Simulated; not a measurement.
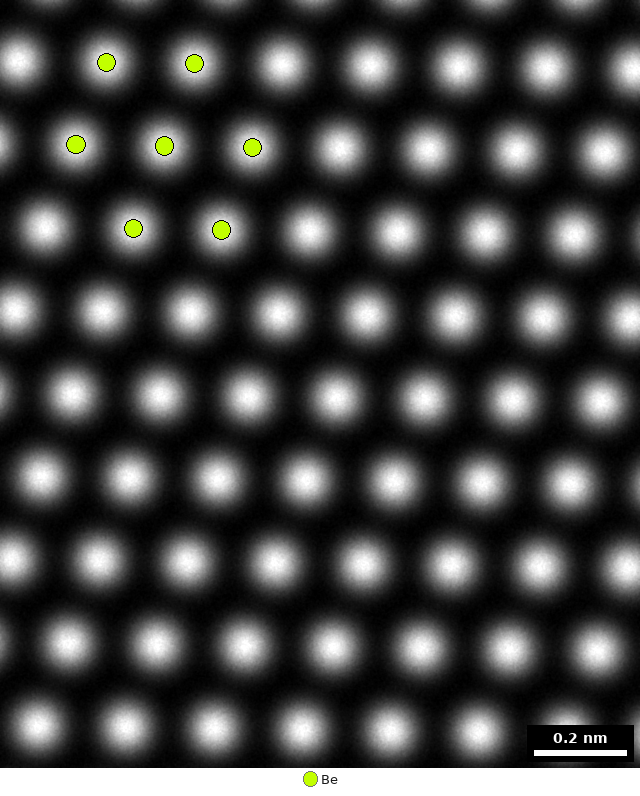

Z-contrast image of Be (Fm-3m, No. 225) along [110]. Simulated incoherent Z contrast: every atom adds Z^1.7 spread by a probe of 0.88 Å full width; channelling and multiple scattering are left out. The probe carries 25 % of its weight in a tail 2.5 times as wide. Shot noise was added. Structure used: a calculation's starting geometry; the starting structure was generated, so it need not be a known form of this composition.

Coloured dots in one corner mark the columns of the model.

### Interpret the image.

The columns repeat on a centred rectangular net of 2.23 × 3.15 Å (plane group c2mm). All columns are alike (Be). The shortest distance between visible columns is 1.93 Å in projection. Along the beam the structure repeats every 2.23 Å (by the cell; the image doesn't show it).

Cost: the calculation behind this needed 1.9 s on 2 threads (processor not recorded). The program was a development build.
